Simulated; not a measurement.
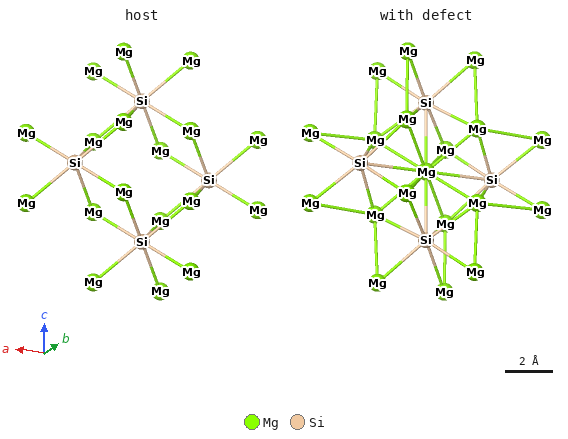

Left: perfect Mg2Si. Right: the same region with one point defect, after relaxing the atoms in a supercell of 96 sites. The picture is a ball-and-stick view of the atoms within 5.4 Å of one point, in a slice 5.0 Å thick across the line of sight, seen from a free direction.

Level of theory: DFT, PBEsol, PAW, plane waves. Set-up: plane-wave cutoff 420 eV; k-point mesh 1 × 1 × 1; mesh shifted by (0.25, 0.25, 0.25); no spin polarisation. Fermi-Dirac smearing of 0.01 eV. The axes drawn are those of the host's conventional cell.

Which defect is it?

An extra magnesium atom is put between the host's atoms (an interstitial).

The charge state of the cell is 0.

How does the lattice respond?

The Mg atom starts at a place that has, in the undisturbed host, about 8 Mg at 2.74 Å, 6 Si at 3.16 to 3.17 Å around it and ends with 8 Mg at 2.88 to 2.89 Å, 6 Si at 3.09 Å. Of the host's atoms, a magnesium atom moves furthest from its site, by 0.15 Å.

Run time: the PBEsol relaxation behind this (97 atoms in its input) took 4.1 s of wall time on one NVIDIA GB200 GPU, with 8 threads of Arm Neoverse V2. The machine was shared, and the program was a development build.
